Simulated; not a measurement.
**Bi2Se3 (slab): density, localisation and related maps**

```xyz
5
Lattice="4.1243 0.0000 0.0000 -2.0622 3.5718 0.0000 0.0000 0.0000 39.9783" Properties=species:S:1:pos:R:3 pbc="T T T"
Se    0.0000    0.0000   16.4711
Bi    0.0000    2.3812   18.0514
Se    2.0622    1.1906   19.9892
Bi    0.0000    0.0000   21.9269
Se    0.0000    2.3812   23.5073
```

Built by placing these elements on a known structure type.

Theory: DFT PBE+D3(BJ), scalar-relativistic, plane waves, PAW.

The density is the valence pseudo-density of a PAW calculation; it isn't the true density close to the nuclei.

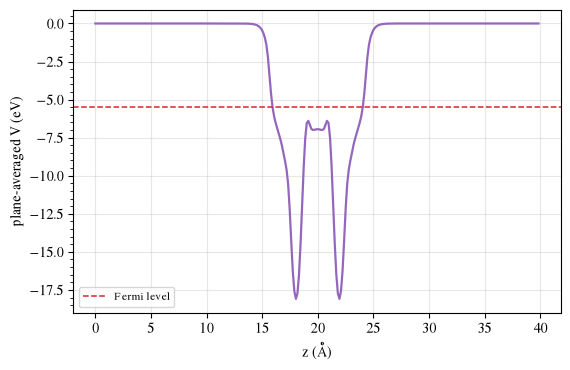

Figure 1. Plane average of the electrostatic potential energy of an electron across the slab.

Question: How far above the Fermi level of the calculation is the vacuum level?

Answer: 5.5 eV. The slab has a gap, so where the Fermi level lies in it, or at its edge, is a convention, and this isn't a work function in the metallic sense.

Question: How thick is the slab, and how wide the vacuum?

Answer: The outermost nuclei are 7.0 Å apart, in 5 atomic planes; the rest of the cell's height, 32.9 Å, is vacuum.

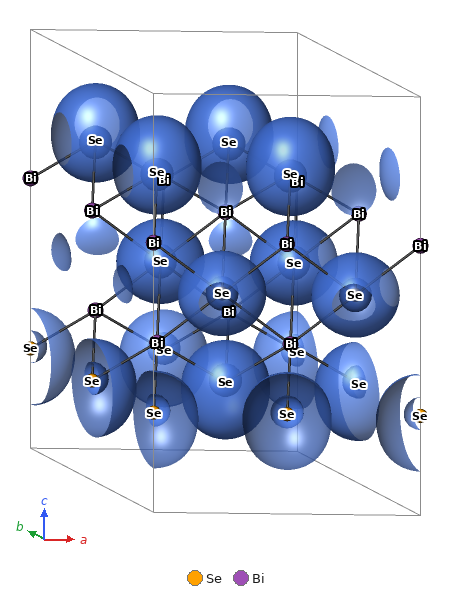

Figure 2. Isosurface of the electron localisation function at 0.6 (blue), seen slightly off an axis. Only the valence region is drawn (cores and ρ < 0.01 e/Å³ removed). Sticks mark near contacts.

Question: What do the ELF domains correspond to?

Answer: The surface consists of three regions wrapped around Se (the valence shell of each), counted in one cell of 5 atoms. Counts are for one cell; the picture repeats the cell along the surface.


Bi–Se (2.86 Å): the ELF is about 0.45 at the midpoint and 0.35 at its lowest between the atoms. Bi–Se (3.07 Å): the ELF is about 0.30 at the midpoint.

Question: What Bader charges does the calculation give?

Answer: Electrons move from Bi towards Se. Bader charges: Se −0.84 to −0.62 and Bi +1.04 e.

Run time: a run of the PBE+D3(BJ) single point behind this (5 atoms in its input) took 13 s of wall time on 8 threads of AMD EPYC 9R14 (Zen 4). The command was `dft run input.yaml --threads 8 --pin off --max-ram 14336MiB --backend cpu --events-out ev --progress --plain --runs-dir out`. The host was shared, so the time is rough. The program was a development build.
